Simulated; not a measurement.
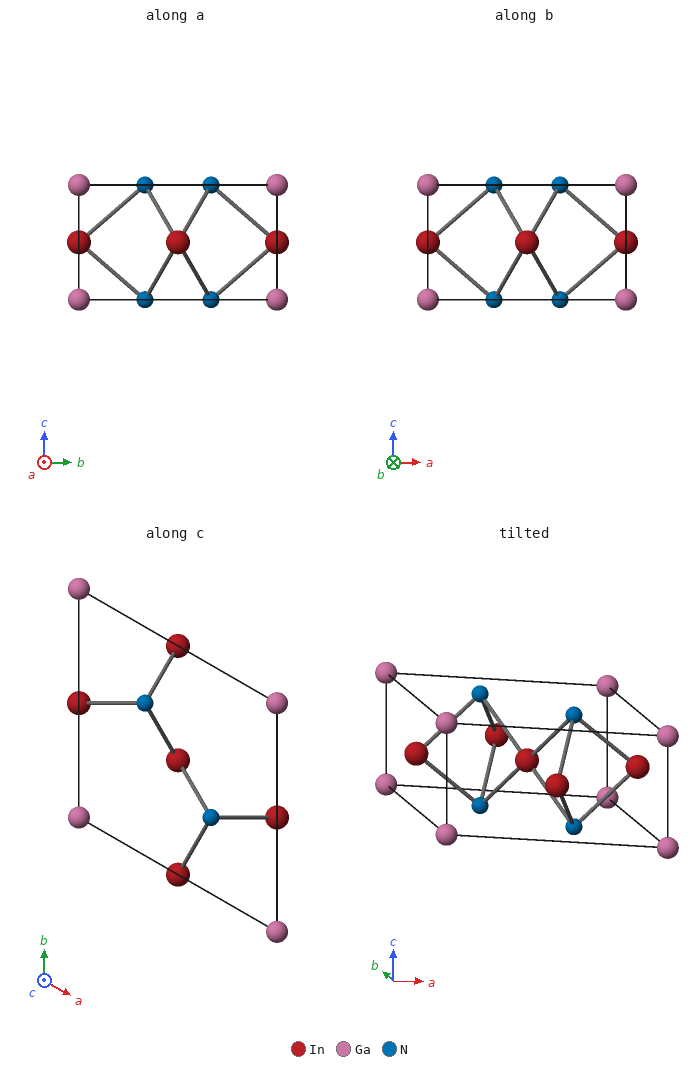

Ball-and-stick representation of a periodic structure, projected along the a axis, along the b axis, along the c axis and slightly off an axis. Atoms at the boundary of the conventional unit cell (the box) are drawn once for each face, edge or corner they touch.

Lattice parameters: a = 6.281 Å, b = 6.281 Å, c = 3.150 Å, α = 90.00°, β = 90.00°, γ = 120.00°. Put a along x and b in the xy plane.

Q: Write the structure as a POSCAR file.

A:
```
In Ga N
1.0
     6.281    0.000    0.000
    -3.141    5.440    0.000
     0.000    0.000    3.150
In Ga N
3 1 2
Direct
  0.0000 0.5000 0.5000
  0.5000 0.0000 0.5000
  0.5000 0.5000 0.5000
  0.0000 0.0000 0.0000
  0.3333 0.6667 0.0000
  0.6667 0.3333 0.0000
```

The initial geometry was a structure type filled with these elements by a generator (whether the compound takes this form wasn't checked). What is shown is the relaxed result from DFT PBE, scalar-relativistic, plane waves, PAW.

Timing: the PBE cell relaxation behind this (6 atoms in its input) took 71 s (wall time) on one thread of Arm Neoverse V1, with a peak memory of 0.48 GiB. The host was shared with other jobs. The program was a development build.
